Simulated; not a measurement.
## Two runs on Cu

System: Cu (I4/mmm, 1 atom in the cell).
Method of run 1: DFT PBE, scalar-relativistic, plane waves, PAW, no spin polarisation.

The structure was made by a generator, so it may or may not be a known phase. Text and figures count atoms from 1; the logs count them from 0 in places.

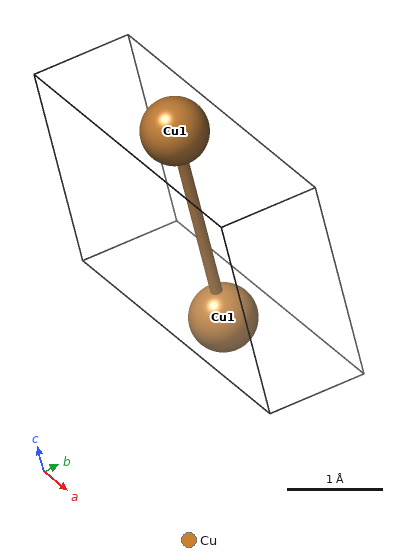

**Figure 1.** The input geometry (ball-and-stick view of the cell of the calculation, seen slightly off an axis; atoms are numbered from 1 in the order of the input).

**The input, run 1**
```yaml
crystal:
  lattice:
    - [-1.2694816008, 1.2694816008, 1.8589269166]
    - [1.2694816008, -1.2694816008, 1.8589269166]
    - [1.2694816008, 1.2694816008, -1.8589269166]
  atoms:
    - { symbol: Cu, position: [0.5, 0.5, 0.0] }
basis:
  ecutwfc: 420
kpoints:
  mp_grid: { grid: [30, 30, 30] }
hamiltonian:
  xc: pbe
scf:
  occupations: { method: gaussian, width: 0.1 }
output:
  forces: true
  stress: true
  eigenvalues: true
  write_density: true
  write_potential: true
  elf: true
  volumetric_format: npy
relax:
  adjacent_minimum: "off"
  f_tol: 0.01
  max_steps: 80
  cell: { stress_tol: 0.05 }
```

Launched with:
```bash
dft run input.yaml --threads 1 --pin off --max-ram 2560MiB --backend cpu --events-out ev --progress --plain --runs-dir out
```

Hardware: 1 thread of Arm Neoverse V2, 24 GiB of memory available, shared host.

**Output, shortened to warnings, some set-up lines, iterations and results (run 1)**
```
Basis set: ecut = 420 eV, 259 PW (Γ), exchange–correlation on 36×36×36 points (8 copies of the dense FFT grid, shifted against one another)
Symmetry: 16 space group operations
k-points: 1992 of 27000
Initial density: superposition of atomic densities (neutral atoms: chi_scale 0, normalization atom), corrected by the library's trained network
[...]
SCF iter   1: F=—  HF=-6625.173324 eV  |F-HF|=—  |Δ(HF+E_count)|=         —  Δρ=7.38e-4  dr2=1.63e-5  ethr=1.77e-3  ⟨swp⟩=5.3  Hψ=138974  notcnv=0
SCF iter   2: F=—  HF=-6625.173448 eV  |F-HF|=—  |Δ(HF+E_count)|=   1.24e-4  Δρ=3.79e-4  dr2=4.30e-6  ethr=8.60e-8  ⟨swp⟩=3.1  Hψ=71235  notcnv=0
SCF iter   3: F=—  HF=-6625.173462 eV  |F-HF|=—  |Δ(HF+E_count)|=   1.36e-5  Δρ=1.04e-4  dr2=4.62e-7  ethr=2.26e-8  ⟨swp⟩=2.0  Hψ=38053  notcnv=0
SCF iter   4: F=-6625.173462 eV  HF=-6625.173462 eV  |F-HF|=6.96e-8  |Δ(HF+E_count)|=   2.20e-7  Δρ=2.68e-5  dr2=1.91e-8  ethr=2.43e-9  ⟨swp⟩=2.0  Hψ=38071  notcnv=0
SCF iter   5: F=-6625.173462 eV  HF=-6625.173462 eV  |F-HF|=3.57e-10  |Δ(HF+E_count)|=   7.26e-8  Δρ=2.77e-6  dr2=1.76e-10  ethr=1.00e-10  ⟨swp⟩=2.1  Hψ=36099  notcnv=0
[... 38 lines ...]
SCF iter   4: F=—  HF=-6625.175429 eV  |F-HF|=—  |Δ(HF+E_count)|=   1.25e-8  Δρ=2.63e-6  dr2=1.58e-10  ethr=7.67e-11  ⟨swp⟩=2.2  Hψ=36849  notcnv=0
SCF iter   5: F=-6625.175429 eV  HF=-6625.175429 eV  |F-HF|=2.73e-12  |Δ(HF+E_count)|=   1.67e-9  Δρ=3.22e-7  dr2=7.34e-12  ethr=1.00e-12  ⟨swp⟩=1.8  Hψ=33787  notcnv=0
SCF iter   6: F=-6625.175429 eV  HF=-6625.175429 eV  |F-HF|=0.00e0  |Δ(HF+E_count)|=  2.73e-12  Δρ=5.76e-8  dr2=2.59e-13  ethr=1.00e-12  ⟨swp⟩=3.2  Hψ=102908  notcnv=0
SCF 6 converged in 6 iterations: F = -6625.175429 eV  dr2 = 2.59e-13
relax step   6: F+E_penalty+E_count = -6625.17542881 eV  Δ(F+E_penalty+E_count) = +4.756e-5 eV  max|allowed force component| = 0.000e0 eV/Å  Δτ_max = 0.0000 Å  P = +0.002 GPa …
basis re-selected at this cell: Δ(F+E_penalty+E_count) = +4.756e-5 eV, ΔP = +0.002 GPa vs the last step (what re-selecting the basis moved, of the pressure what is left beyond the Pulay correction that the steps carried, after the strain that the cell walked since its last selection, with what the …
SCF converged after 6 iterations
Free energy (F): -6625.175429 eV
Harris-Foulkes:  -6625.175429 eV  (|F-HF|=0.00e0)
Internal energy: -6625.174207 eV  (E = F + TS)
E sigma→0 (E₀):  -6625.174818 eV
Entropy (-TS):   -0.001222 eV (-1.222 meV/atom)
Fermi energy:    16.540198 eV
--- Per-component energies (eV) ---
  E_band       = -363.586275
  E_kinetic    = 299.797112
  E_local      = -4072.196220  (includes V_loc(G=0)·N_el)
  E_nonlocal   = 389.879366
  E_hartree    = 1793.188904
  E_xc         = -89.487398
  E_vxc        = -115.476757  (∫ρ·V_xc dr)
  E_paw        = -1662.944976  (= ΣΔE_a)
  E_vpaw       = -451.967864  (= ΣTr[D̂ρ^β])
  E_aug_tail   = 0.000243  (compensation charges beyond the density's cutoff)
  E_ewald      = -3283.411238
  E_smearing   = -0.001222  (= −TS)
  E_closure    = -0.000000  (closes the sum)
  Σ components = -6625.175429   (vs F -6625.175429, Δ=0.00e0)
--- Forces (eV/Å), atoms counted from 1 ---
  atom   1  Cu     0.00000000    -0.00000000     0.00000000
  max |Σ_I F_I| component: 3.94e-30 eV/Å
--- Stress (GPa, compression-positive) ---
       -0.008089       0.000000       0.000000
        0.000000      -0.008089      -0.000000
       -0.000000       0.000000       0.021793
  P = ⅓ Tr σ = 0.0019 GPa (0.019 kbar)
--- Relaxed structure (5 steps of the walk, 5 accepted, 1 SCFs on fresh bases) ---
  F+E_penalty+E_count = -6625.17542881 eV   max|allowed force component| = 0.000e0 eV/Å   (the final SCF, on the basis selected at the relaxed cell)
  cell:  # Å, volume = 11.9517 Å³
    - [-1.283395650388749, 1.283395650388749, 1.8140484788971811]
    - [1.283395650388749, -1.283395650388749, 1.8140484788971811]
    - [1.283395650388749, 1.283395650388749, -1.8140484788971811]
  atoms:
    - { symbol: Cu, position: [0.5, 0.5, 3.6190186607846705e-35] }
```

The input of run 2 differs as follows (lines with − go, lines with + come):
```diff
-  mp_grid: { grid: [30, 30, 30] }
+  mp_grid: { grid: [30, 30, 30], shift: [0.5, 0.5, 0.5] }
-  write_density: true
-  write_potential: true
-  elf: true
-  volumetric_format: npy
```

What does this change do to the results?

The free energy of run 2 is 0.6 meV per atom higher, which measures how much it depends on this numerical setting. The number of SCF iterations is the same. The irreducible k-points go from 1992 to 1984.

**Output, shortened to warnings, some set-up lines, iterations and results (run 2)**
```
Basis set: ecut = 420 eV, 259 PW (Γ), exchange–correlation on 36×36×36 points (8 copies of the dense FFT grid, shifted against one another)
Symmetry: 16 space group operations
k-points: 1984 of 27000
Initial density: superposition of atomic densities (neutral atoms: chi_scale 0, normalization atom), corrected by the library's trained network
[...]
SCF iter   1: F=—  HF=-6625.173058 eV  |F-HF|=—  |Δ(HF+E_count)|=         —  Δρ=7.98e-4  dr2=2.52e-5  ethr=1.77e-3  ⟨swp⟩=5.3  Hψ=138408  notcnv=0
SCF iter   2: F=—  HF=-6625.173180 eV  |F-HF|=—  |Δ(HF+E_count)|=   1.22e-4  Δρ=3.73e-4  dr2=4.35e-6  ethr=1.33e-7  ⟨swp⟩=2.9  Hψ=68514  notcnv=0
SCF iter   3: F=—  HF=-6625.173194 eV  |F-HF|=—  |Δ(HF+E_count)|=   1.35e-5  Δρ=7.38e-5  dr2=1.42e-7  ethr=2.29e-8  ⟨swp⟩=2.0  Hψ=36603  notcnv=0
SCF iter   4: F=-6625.173194 eV  HF=-6625.173194 eV  |F-HF|=2.06e-9  |Δ(HF+E_count)|=   4.17e-7  Δρ=3.18e-5  dr2=5.41e-8  ethr=7.48e-10  ⟨swp⟩=2.0  Hψ=43710  notcnv=0
SCF iter   5: F=-6625.173194 eV  HF=-6625.173194 eV  |F-HF|=5.10e-10  |Δ(HF+E_count)|=   2.76e-8  Δρ=2.24e-6  dr2=1.26e-10  ethr=2.85e-10  ⟨swp⟩=2.0  Hψ=37312  notcnv=0
[... 38 lines ...]
SCF iter   4: F=—  HF=-6625.174878 eV  |F-HF|=—  |Δ(HF+E_count)|=   8.89e-9  Δρ=2.35e-6  dr2=1.42e-10  ethr=6.59e-11  ⟨swp⟩=2.2  Hψ=36602  notcnv=0
SCF iter   5: F=-6625.174878 eV  HF=-6625.174878 eV  |F-HF|=9.09e-13  |Δ(HF+E_count)|=   1.26e-9  Δρ=3.01e-7  dr2=6.38e-12  ethr=1.00e-12  ⟨swp⟩=1.5  Hψ=32078  notcnv=0
SCF iter   6: F=-6625.174878 eV  HF=-6625.174878 eV  |F-HF|=1.82e-12  |Δ(HF+E_count)|=  3.64e-12  Δρ=5.62e-8  dr2=2.47e-13  ethr=1.00e-12  ⟨swp⟩=3.2  Hψ=102401  notcnv=0
SCF 6 converged in 6 iterations: F = -6625.174878 eV  dr2 = 2.47e-13
relax step   6: F+E_penalty+E_count = -6625.17487796 eV  Δ(F+E_penalty+E_count) = +4.188e-5 eV  max|allowed force component| = 0.000e0 eV/Å  Δτ_max = 0.0000 Å  P = +0.003 GPa …
basis re-selected at this cell: Δ(F+E_penalty+E_count) = +4.188e-5 eV, ΔP = +0.002 GPa vs the last step (what re-selecting the basis moved, of the pressure what is left beyond the Pulay correction that the steps carried, after the strain that the cell walked since its last selection, with what the …
SCF converged after 6 iterations
Free energy (F): -6625.174878 eV
Harris-Foulkes:  -6625.174878 eV  (|F-HF|=1.82e-12)
Internal energy: -6625.173233 eV  (E = F + TS)
E sigma→0 (E₀):  -6625.174055 eV
Entropy (-TS):   -0.001645 eV (-1.645 meV/atom)
Fermi energy:    16.524227 eV
--- Per-component energies (eV) ---
  E_band       = -363.632920
  E_kinetic    = 299.796436
  E_local      = -4072.501090  (includes V_loc(G=0)·N_el)
  E_nonlocal   = 389.887023
  E_hartree    = 1793.319013
  E_xc         = -89.485583
  E_vxc        = -115.474287  (∫ρ·V_xc dr)
  E_paw        = -1662.951271  (= ΣΔE_a)
  E_vpaw       = -451.979309  (= ΣTr[D̂ρ^β])
  E_aug_tail   = 0.000244  (compensation charges beyond the density's cutoff)
  E_ewald      = -3283.238005
  E_smearing   = -0.001645  (= −TS)
  E_closure    = -0.000000  (closes the sum)
  Σ components = -6625.174878   (vs F -6625.174878, Δ=0.00e0)
--- Forces (eV/Å), atoms counted from 1 ---
  atom   1  Cu     0.00000000     0.00000000     0.00000000
  max |Σ_I F_I| component: 3.55e-30 eV/Å
--- Stress (GPa, compression-positive) ---
       -0.007180       0.000000       0.000000
        0.000000      -0.007180       0.000000
        0.000000       0.000000       0.022386
  P = ⅓ Tr σ = 0.0027 GPa (0.027 kbar)
--- Relaxed structure (5 steps of the walk, 5 accepted, 1 SCFs on fresh bases) ---
  F+E_penalty+E_count = -6625.17487796 eV   max|allowed force component| = 0.000e0 eV/Å   (the final SCF, on the basis selected at the relaxed cell)
  cell:  # Å, volume = 11.9536 Å³
    - [-1.2826601406163385, 1.2826601406163385, 1.8164168730152557]
    - [1.2826601406163385, -1.2826601406163385, 1.8164168730152557]
    - [1.2826601406163385, 1.2826601406163385, -1.8164168730152557]
  atoms:
    - { symbol: Cu, position: [0.5, 0.5, 1.524671114794107e-35] }
```

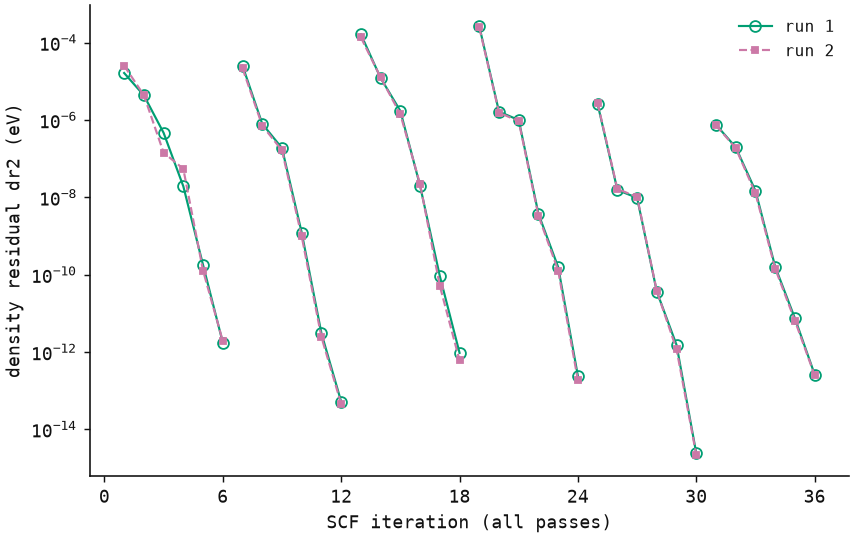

**Figure 2.** Convergence of the two runs: density residual dr2 against the SCF iteration. A break in a curve parts two SCF passes. Run 1 takes 36 iterations in all, and run 2 takes 36.

**The two runs side by side**

| quantity | run 1 | run 2 |
| --- | --- | --- |
| outcome | converged | converged |
| free energy per atom (eV) | −6625.1754 | −6625.1749 |
| energy per atom, smearing taken to zero (eV) | −6625.1748 | −6625.1741 |
| gap on the mesh (eV) | 0.00 | 0.00 |
| pressure (GPa) | 0.00 | 0.00 |
| largest force (eV/Å) | 0.000 | 0.000 |
| SCF iterations | 36 | 36 |
| irreducible k-points | 1992 | 1984 |
| wall time (shared host) | 2.1 min | 1.9 min |
